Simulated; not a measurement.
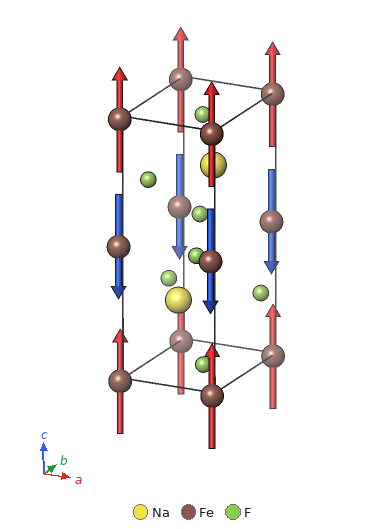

Crystal structure, spheres-only style, seen slightly off an axis. The cell (the run's own, in a reduced setting) is outlined; an atom on or near a face, edge or corner is repeated at each equivalent position. Arrows are the site magnetic moments above 0.25 μB (those induced on non-metal atoms are left out); longer means larger, and red and blue are up and down (without spin-orbit coupling the axis itself is arbitrary).

This is the lowest state found for NaFeF₃. Calculation details: DFT, PAW plane waves, PBE+U; plane waves up to 420 eV, k-points about 0.35 Å⁻¹ apart, Gaussian smearing of 0.014 eV, U_eff = 2.12 eV on Fe d, collinear spins.

Question: What order do the moments form, and how large are they?

Answer: Antiferromagnetic (within this cell). Site moments: 1 Fe +3.4 μB and 1 Fe −3.4 μB. The net spin moment of the whole cell is 0.0 μB.

About the cell: it is a known structure type with the cell strained and the atoms shaken on purpose, and it is unrelaxed. An electronic-structure calculation with the program was run on it.

At this level of theory the cell isn't at rest (compressed, at 7 GPa and force components up to 3.5 eV/Å), so its distances can differ from those at equilibrium, the more so the softer the solid, and its magnetic state may change on relaxation.

Cost: the run behind this (10 atoms in its input) took 55 s of wall time on 2 threads (processor not recorded). The program was a development build.
